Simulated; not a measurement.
# Run report: AlAs, geometry relaxation (part 1 of 2)

- system: AlAs (F-43m, 2 atoms in the cell)
- method: DFT, PBE, PAW with the program's default frozen-core files, scalar-relativistic, no spin polarisation

The structure was built on a prototype by a generator; it need not be a known phase. It belongs to a series of runs on one base structure; here: zincblende relaxed under pressure, PAW files. Figures and captions count atoms from 1; the log counts them from 0 in places.

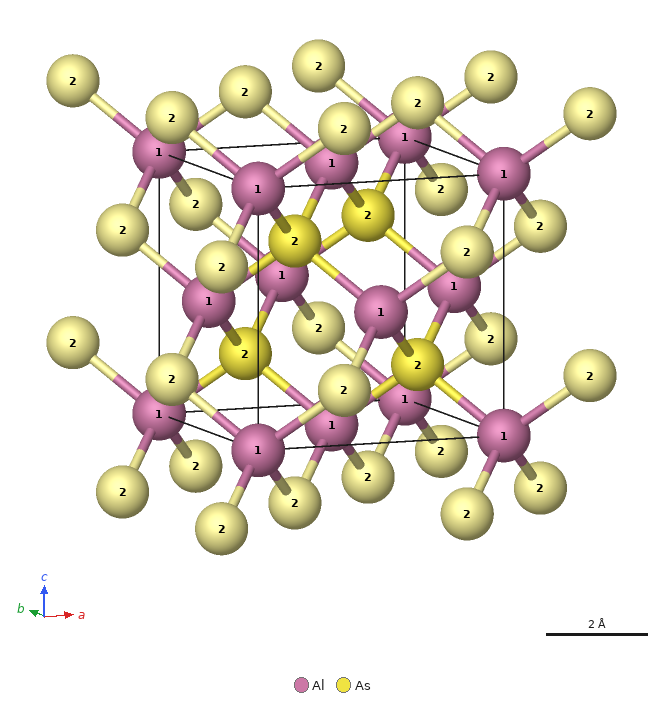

Fig. 1: The input geometry (ball-and-stick view of the cell 4 times as large as that of the calculation, set on its symmetry axes, seen slightly off an axis; neighbours outside the cell are drawn fainter; atoms are numbered from 1 in the order of the input). Near neighbours in the crystal (not all of them lie inside the picture): Al has 4 As at 2.28 Å; As has 4 Al at 2.28 Å.

Key numbers

| quantity | value |
| --- | --- |
| outcome | converged |
| space group (tolerance 0.01 Å) | F-43m (216) |
| electrons treated | 18 |
| free energy | −5394.2723 eV |
| Fermi energy | 8.611 eV |
| pressure | 17.00 GPa |
| final volume | 39.46 Å³ |
| largest force (length of the vector) at the end | under 0.001 eV/Å |
| final cell | a = 3.821 Å, b = 3.821 Å, c = 3.821 Å, α = 60.00°, β = 60.00°, γ = 60.00° |
| hardware | 1 thread of AMD EPYC (Zen 3), 24 GiB of memory available, shared host |
| wall time | 20 s |
| peak memory | 0.41 GiB |

Remarks

The cell was relaxed to the target pressure of the input; what is minimised is then the enthalpy E + pV.

Input file
```yaml
crystal:
  lattice:
    - [0.0, 2.6377821228, 2.6377821228]
    - [2.6377821228, 0.0, 2.6377821228]
    - [2.6377821228, 2.6377821228, 0.0]
  atoms:
    - { symbol: Al, position: [0.0, 0.0, 0.0] }
    - { symbol: As, position: [0.25, 0.25, 0.25] }
kpoints:
  mp_grid: { grid: [12, 12, 12] }
scf:
  occupations: { method: fermi_dirac, width: 0.05 }
hamiltonian:
  xc: pbe
  pseudopotentials: { kind: paw }
output:
  forces: true
  stress: true
  eigenvalues: true
  write_density: true
  write_potential: true
  elf: true
  volumetric_format: npy
relax:
  f_tol: 0.005
  max_steps: 40
  cell: { p_target: 17.0, stress_tol: 0.03 }
```

Command:
```bash
dft run input.yaml --threads 1 --pin off --max-ram 3584MiB --backend cpu --events-out ev --progress --plain --runs-dir out
```

The program's output
```
Engine: dft, x86_64-unknown-linux-gnu
Pseudopotentials: kind: paw
Pseudopotential: Al, paw, valence charge 3, recommended cutoff 420 eV (normal), Al.paw
Pseudopotential: As, paw, valence charge 15, recommended cutoff 420 eV (normal), As.paw
Functional definition: PBE
  parameter kappa = 0.804
  parameter beta = 0.06672455060314922
  exchange = pbe_x(kappa = kappa, mu = beta*pi^2/3)
  correlation = pbe_c(beta = beta)
Crystal: 2 atoms, lattice volume = 36.707 Å³
Basis set: ecut = 420 eV, 725 PW (Γ), exchange–correlation on 50×50×50 points (8 copies of the dense FFT grid, shifted against one another)
Bands: 13, of which v1, the nominal top of the filled ones, is band 9 counted from 1 (8 counted from 0)
Symmetry: 24 space group operations
Space group: F-43m (ITA 216), of the structure as read, at distance tolerance 3.3e-5 Å
k-points: 72 of 1728 (time reversal used)
Non-local potential: Al, projectors of the file, l = 0: 2, l = 1: 2, l = 2: 1
Non-local potential: As, projectors of the file, l = 0: 2, l = 1: 2, l = 2: 3, l = 3: 1
PAW form: soft (Blöchl's): semilocal exchange-correlation on the pseudo side does not see the compensation charge
PAW one-centre angular grid: Al, 110 points (default); XC on 64 Gauss nodes
PAW one-centre angular grid: As, 590 points (default); XC on 64 Gauss nodes
Initial density: superposition of atomic densities (neutral atoms: chi_scale 0, normalization atom), corrected by the library's trained network
Initial wavefunctions: pseudopotential atomic-orbital guess
Functional: x = pbe(κ = 0.804, μ = 0.2195149727645171), c = pbe(β = 0.06672455060314922)
SCF iter   1: F=—  HF=-5393.891928 eV  |F-HF|=—  |Δ(HF+E_count)|=         —  Δρ=8.00e-4  dr2=2.72e-4  ethr=1.77e-3  ⟨swp⟩=5.6  Hψ=5666  notcnv=0
preconditioner: auto → none  [insulator: Δε(μ)=0.993 eV  Ē_g=11.075 eV  σ=0.050 eV  W_gap=1.00  n_scr=14 (ndim 8)  ℏωp=17.3 eV  f_vac=0.000  D(μ)=0.00/eV (n_scr^D=0)  ε∞_Penn≈3.4]
SCF iter   2: F=—  HF=-5393.891811 eV  |F-HF|=—  |Δ(HF+E_count)|=   1.18e-4  Δρ=4.55e-4  dr2=5.40e-5  ethr=1.51e-6  ⟨swp⟩=2.3  Hψ=2002  notcnv=0
SCF iter   3: F=—  HF=-5393.891800 eV  |F-HF|=—  |Δ(HF+E_count)|=   1.07e-5  Δρ=1.26e-4  dr2=5.81e-6  ethr=3.00e-7  ⟨swp⟩=2.0  Hψ=1584  notcnv=0
SCF iter   4: F=—  HF=-5393.891793 eV  |F-HF|=—  |Δ(HF+E_count)|=   7.06e-6  Δρ=5.54e-5  dr2=5.36e-7  ethr=3.23e-8  ⟨swp⟩=2.0  Hψ=1584  notcnv=0
iter 5 did not close the SCF: its close was put off for the readings that it lacked (scf_convergence_deferred on its scf_iter line)
SCF iter   5: F=-5393.891794 eV  HF=-5393.891794 eV  |F-HF|=2.52e-8  |Δ(HF+E_count)|=   1.29e-6  Δρ=7.18e-6  dr2=1.17e-8  ethr=2.98e-9  ⟨swp⟩=2.0  Hψ=1585  notcnv=0
SCF iter   6: F=-5393.891794 eV  HF=-5393.891794 eV  |F-HF|=1.53e-10  |Δ(HF+E_count)|=   2.85e-8  Δρ=1.05e-6  dr2=3.81e-10  ethr=6.51e-11  ⟨swp⟩=4.9  Hψ=4547  notcnv=0
SCF 1 converged in 6 iterations: F = -5393.891794 eV  dr2 = 3.81e-10
  greatest PAW one-centre occupation: 0.999 electrons in one spin orbital (limit 2), on the As atom at site 1 (counted from 0), in its partial waves of l = 2
relax step   1: F+E_penalty+E_count = -5393.89179424 eV  Δ(F+E_penalty+E_count) = +0.000e0 eV  max|allowed force component| = 9.570e-17 eV/Å  Δτ_max = 0.0000 Å  P = +27.879 GPa  Ω = 36.707 Å³  (6 SCF iters, dr2 threshold 1.00e-7 eV, accepted)
Crystal: 2 atoms, lattice volume = 39.310 Å³
Basis set: ecut = 420 eV, 749 PW (Γ), exchange–correlation on 50×50×50 points (8 copies of the dense FFT grid, shifted against one another)
Initial density: handed on by an earlier stage of this run
Initial wavefunctions: those handed on with the density
iter 1 solved again at ethr=3.92e-5 eV; its pass at ethr=3.10e-3 eV (dr2=7.05e-3 eV) is discarded
SCF iter   1: F=—  HF=-5394.256973 eV  |F-HF|=—  |Δ(HF+E_count)|=         —  Δρ=3.60e-3  dr2=7.00e-3  ethr=3.92e-5  ⟨swp⟩=1.0  Hψ=6725  notcnv=0
preconditioner: auto → none  [insulator: Δε(μ)=1.140 eV  Ē_g=10.680 eV  σ=0.050 eV  W_gap=1.00  n_scr=14 (ndim 8)  ℏωp=16.8 eV  f_vac=0.002  D(μ)=0.00/eV (n_scr^D=0)  ε∞_Penn≈3.5]
SCF iter   2: F=—  HF=-5394.255373 eV  |F-HF|=—  |Δ(HF+E_count)|=   1.60e-3  Δρ=1.54e-3  dr2=9.61e-4  ethr=3.89e-5  ⟨swp⟩=2.3  Hψ=1207  notcnv=0
SCF iter   3: F=—  HF=-5394.255310 eV  |F-HF|=—  |Δ(HF+E_count)|=   6.24e-5  Δρ=3.22e-4  dr2=6.16e-5  ethr=5.34e-6  ⟨swp⟩=2.9  Hψ=1590  notcnv=0
SCF iter   4: F=—  HF=-5394.255254 eV  |F-HF|=—  |Δ(HF+E_count)|=   5.66e-5  Δρ=1.12e-4  dr2=3.08e-6  ethr=3.42e-7  ⟨swp⟩=2.0  Hψ=1584  notcnv=0
SCF iter   5: F=-5394.255257 eV  HF=-5394.255257 eV  |F-HF|=8.02e-8  |Δ(HF+E_count)|=   2.84e-6  Δρ=1.66e-5  dr2=7.57e-8  ethr=1.11e-9  ⟨swp⟩=7.5  Hψ=6984  notcnv=0
SCF 2 converged in 5 iterations: F = -5394.255257 eV  dr2 = 7.57e-8
relax step   2: F+E_penalty+E_count = -5394.25525663 eV  Δ(F+E_penalty+E_count) = -3.635e-1 eV  max|allowed force component| = 2.338e-17 eV/Å  Δτ_max = 0.0000 Å  P = +17.467 GPa  Ω = 39.310 Å³  energy of the carried Pulay correction = -6.840e-4 eV  (5 SCF iters, dr2 threshold 2.00e-7 eV, accepted)
Crystal: 2 atoms, lattice volume = 39.435 Å³
iter 1 solved again at ethr=8.60e-8 eV; its pass at ethr=3.10e-3 eV (dr2=1.55e-5 eV) is discarded
SCF iter   1: F=—  HF=-5394.268768 eV  |F-HF|=—  |Δ(HF+E_count)|=         —  Δρ=1.62e-4  dr2=1.48e-5  ethr=8.60e-8  ⟨swp⟩=2.0  Hψ=6287  notcnv=0
preconditioner: auto → none  [insulator: Δε(μ)=1.170 eV  Ē_g=10.675 eV  σ=0.050 eV  W_gap=1.00  n_scr=14 (ndim 8)  ℏωp=16.7 eV  f_vac=0.000  D(μ)=0.00/eV (n_scr^D=0)  ε∞_Penn≈3.5]
SCF iter   2: F=—  HF=-5394.268730 eV  |F-HF|=—  |Δ(HF+E_count)|=   3.87e-5  Δρ=7.06e-5  dr2=2.07e-6  ethr=8.21e-8  ⟨swp⟩=2.5  Hψ=1215  notcnv=0
SCF iter   3: F=-5394.268730 eV  HF=-5394.268730 eV  |F-HF|=9.49e-8  |Δ(HF+E_count)|=   1.30e-7  Δρ=1.53e-5  dr2=1.30e-7  ethr=1.11e-9  ⟨swp⟩=6.6  Hψ=6152  notcnv=0
SCF 3 converged in 3 iterations: F = -5394.268730 eV  dr2 = 1.30e-7
relax step   3: F+E_penalty+E_count = -5394.26872960 eV  Δ(F+E_penalty+E_count) = -1.347e-2 eV  max|allowed force component| = 1.532e-17 eV/Å  Δτ_max = 0.0000 Å  P = +17.040 GPa  Ω = 39.435 Å³  energy of the carried Pulay correction = -7.158e-4 eV  (3 SCF iters, dr2 threshold 2.00e-7 eV, accepted)
Crystal: 2 atoms, lattice volume = 39.447 Å³
iter 1 solved again at ethr=2.70e-9 eV; its pass at ethr=3.10e-3 eV (dr2=4.86e-7 eV) is discarded
SCF iter   1: F=—  HF=-5394.270032 eV  |F-HF|=—  |Δ(HF+E_count)|=         —  Δρ=2.83e-5  dr2=4.75e-7  ethr=2.70e-9  ⟨swp⟩=2.4  Hψ=6189  notcnv=0
preconditioner: auto → none  [insulator: Δε(μ)=1.172 eV  Ē_g=10.674 eV  σ=0.050 eV  W_gap=1.00  n_scr=14 (ndim 8)  ℏωp=16.7 eV  f_vac=0.000  D(μ)=0.00/eV (n_scr^D=0)  ε∞_Penn≈3.5]
SCF iter   2: F=—  HF=-5394.269996 eV  |F-HF|=—  |Δ(HF+E_count)|=   3.59e-5  Δρ=1.35e-5  dr2=6.13e-8  ethr=2.64e-9  ⟨swp⟩=2.0  Hψ=1584  notcnv=0
SCF iter   3: F=—  HF=-5394.269996 eV  |F-HF|=—  |Δ(HF+E_count)|=   2.37e-8  Δρ=4.84e-6  dr2=8.57e-9  ethr=3.40e-10  ⟨swp⟩=2.9  Hψ=1655  notcnv=0
SCF iter   4: F=-5394.269996 eV  HF=-5394.269996 eV  |F-HF|=1.78e-10  |Δ(HF+E_count)|=   5.87e-9  Δρ=7.42e-7  dr2=1.49e-10  ethr=2.28e-11  ⟨swp⟩=7.0  Hψ=4475  notcnv=0
SCF 4 converged in 4 iterations: F = -5394.269996 eV  dr2 = 1.49e-10
relax step   4: F+E_penalty+E_count = -5394.26999592 eV  Δ(F+E_penalty+E_count) = -1.266e-3 eV  max|allowed force component| = 2.486e-17 eV/Å  Δτ_max = 0.0000 Å  P = +17.000 GPa  Ω = 39.447 Å³  energy of the carried Pulay correction = -7.188e-4 eV  (4 SCF iters, dr2 threshold 4.10e-9 eV, accepted)
Basis set: ecut = 420 eV, 749 PW (Γ), exchange–correlation on 54×54×54 points (8 copies of the dense FFT grid, shifted against one another)
Initial wavefunctions: pseudopotential atomic-orbital guess (no wavefunctions were taken with the density)
iter 1 solved again at ethr=1.00e-7 eV; its pass at ethr=3.10e-3 eV (dr2=1.80e-5 eV) is discarded
SCF iter   1: F=—  HF=-5394.271045 eV  |F-HF|=—  |Δ(HF+E_count)|=         —  Δρ=7.83e-5  dr2=2.71e-7  ethr=1.00e-7  ⟨swp⟩=2.8  Hψ=7824  notcnv=0
SCF iter   2: F=—  HF=-5394.271054 eV  |F-HF|=—  |Δ(HF+E_count)|=   8.98e-6  Δρ=4.15e-5  dr2=1.01e-7  ethr=1.51e-9  ⟨swp⟩=2.0  Hψ=1584  notcnv=0
SCF iter   3: F=—  HF=-5394.271056 eV  |F-HF|=—  |Δ(HF+E_count)|=   1.90e-6  Δρ=1.33e-5  dr2=1.02e-8  ethr=5.60e-10  ⟨swp⟩=2.0  Hψ=1224  notcnv=0
SCF iter   4: F=—  HF=-5394.271056 eV  |F-HF|=—  |Δ(HF+E_count)|=   2.04e-7  Δρ=1.81e-6  dr2=2.10e-10  ethr=5.64e-11  ⟨swp⟩=2.0  Hψ=1582  notcnv=0
SCF iter   5: F=-5394.271056 eV  HF=-5394.271056 eV  |F-HF|=9.09e-12  |Δ(HF+E_count)|=   2.95e-9  Δρ=1.87e-7  dr2=5.26e-12  ethr=1.00e-12  ⟨swp⟩=4.0  Hψ=3971  notcnv=0
SCF 5 converged in 5 iterations: F = -5394.271056 eV  dr2 = 5.26e-12
relax step   5: F+E_penalty+E_count = -5394.27105648 eV  Δ(F+E_penalty+E_count) = -1.061e-3 eV  max|allowed force component| = 2.445e-17 eV/Å  Δτ_max = 0.0000 Å  P = +17.041 GPa  Ω = 39.447 Å³  stress off target by 4.12e-2 GPa  SCF on the basis re-selected at this cell (its energy is not comparable with the rows above)  (5 SCF iters)
basis re-selected at this cell: Δ(F+E_penalty+E_count) = -1.061e-3 eV, ΔP = +0.041 GPa vs the last step (what re-selecting the basis moved, of the pressure what is left beyond the Pulay correction that the steps carried, after the strain that the cell walked since its last selection, with what the two solves' SCF thresholds leave and, on support functions, any second-order correction that the steps lacked; it is no measure of the basis error at this ecutwfc). The dense FFT grid was sized anew with the basis: this SCF ran on 27×27×27 points, the steps before it on 25×25×25, so part of this shift can come from that change (see relax.cell in the input reference). This SCF's stress stands 4.12e-2 GPa from its target on what of the cell is left free (relax.cell.stress_tol is 3.00e-2 GPa) and its largest allowed force component is 2.44e-17 eV/Å (relax.f_tol is 5.00e-3 eV/Å): not within both, so this SCF does not close the relaxation
Crystal: 2 atoms, lattice volume = 39.459 Å³
iter 1 solved again at ethr=7.63e-10 eV; its pass at ethr=3.10e-3 eV (dr2=1.37e-7 eV) is discarded
SCF iter   1: F=—  HF=-5394.272341 eV  |F-HF|=—  |Δ(HF+E_count)|=         —  Δρ=1.52e-5  dr2=1.29e-7  ethr=7.63e-10  ⟨swp⟩=2.2  Hψ=6152  notcnv=0
preconditioner: auto → none  [insulator: Δε(μ)=1.173 eV  Ē_g=10.672 eV  σ=0.050 eV  W_gap=1.00  n_scr=14 (ndim 8)  ℏωp=16.7 eV  f_vac=0.000  D(μ)=0.00/eV (n_scr^D=0)  ε∞_Penn≈3.5]
SCF iter   2: F=—  HF=-5394.272344 eV  |F-HF|=—  |Δ(HF+E_count)|=   3.05e-6  Δρ=7.13e-6  dr2=2.09e-8  ethr=7.15e-10  ⟨swp⟩=2.0  Hψ=1224  notcnv=0
SCF iter   3: F=-5394.272344 eV  HF=-5394.272344 eV  |F-HF|=2.18e-9  |Δ(HF+E_count)|=   2.96e-9  Δρ=1.81e-6  dr2=2.22e-9  ethr=2.35e-11  ⟨swp⟩=6.9  Hψ=4292  notcnv=0
SCF 6 converged in 3 iterations: F = -5394.272344 eV  dr2 = 2.22e-9
relax step   6: F+E_penalty+E_count = -5394.27234429 eV  Δ(F+E_penalty+E_count) = -1.288e-3 eV  max|allowed force component| = 1.052e-17 eV/Å  Δτ_max = 0.0000 Å  P = +17.000 GPa  Ω = 39.459 Å³  energy of the carried Pulay correction = -2.914e-6 eV  (3 SCF iters, dr2 threshold 4.24e-9 eV, accepted)
iter 1 solved again at ethr=9.39e-8 eV; its pass at ethr=3.10e-3 eV (dr2=1.69e-5 eV) is discarded
SCF iter   1: F=—  HF=-5394.272342 eV  |F-HF|=—  |Δ(HF+E_count)|=         —  Δρ=2.98e-6  dr2=4.78e-9  ethr=9.39e-8  ⟨swp⟩=2.8  Hψ=7831  notcnv=0
eigensolver tolerance schedule: the retry pair's looser diagonalisation over-reported the residual by 3532.28 of it (diagonalisation noise at 0.12 of the residual, at the tolerance the schedule requests for it); recorded, not acted on — ethr = c·dr2/N_el stays at c = 1.0e-1
SCF iter   2: F=—  HF=-5394.272344 eV  |F-HF|=—  |Δ(HF+E_count)|=   2.78e-6  Δρ=1.64e-6  dr2=1.06e-9  ethr=2.66e-11  ⟨swp⟩=2.6  Hψ=1650  notcnv=0
SCF iter   3: F=—  HF=-5394.272344 eV  |F-HF|=—  |Δ(HF+E_count)|=  2.02e-10  Δρ=8.93e-7  dr2=2.61e-10  ethr=5.89e-12  ⟨swp⟩=2.1  Hψ=1259  notcnv=0
SCF iter   4: F=—  HF=-5394.272344 eV  |F-HF|=—  |Δ(HF+E_count)|=  8.00e-11  Δρ=5.52e-7  dr2=1.26e-10  ethr=1.45e-12  ⟨swp⟩=2.0  Hψ=1224  notcnv=0
SCF iter   5: F=—  HF=-5394.272344 eV  |F-HF|=—  |Δ(HF+E_count)|=  2.82e-11  Δρ=2.53e-7  dr2=2.59e-11  ethr=1.00e-12  ⟨swp⟩=1.0  Hψ=936  notcnv=0
SCF iter   6: F=-5394.272344 eV  HF=-5394.272344 eV  |F-HF|=3.64e-12  |Δ(HF+E_count)|=  6.37e-12  Δρ=8.64e-8  dr2=2.64e-12  ethr=1.00e-12  ⟨swp⟩=5.0  Hψ=3233  notcnv=0
SCF 7 converged in 6 iterations: F = -5394.272344 eV  dr2 = 2.64e-12
relax step   7: F+E_penalty+E_count = -5394.27234429 eV  Δ(F+E_penalty+E_count) = -1.419e-9 eV  max|allowed force component| = 2.098e-17 eV/Å  Δτ_max = 0.0000 Å  P = +17.000 GPa  Ω = 39.459 Å³  stress off target by 3.51e-4 GPa  SCF on the basis re-selected at this cell (its energy is not comparable with the rows above)  (6 SCF iters)
```
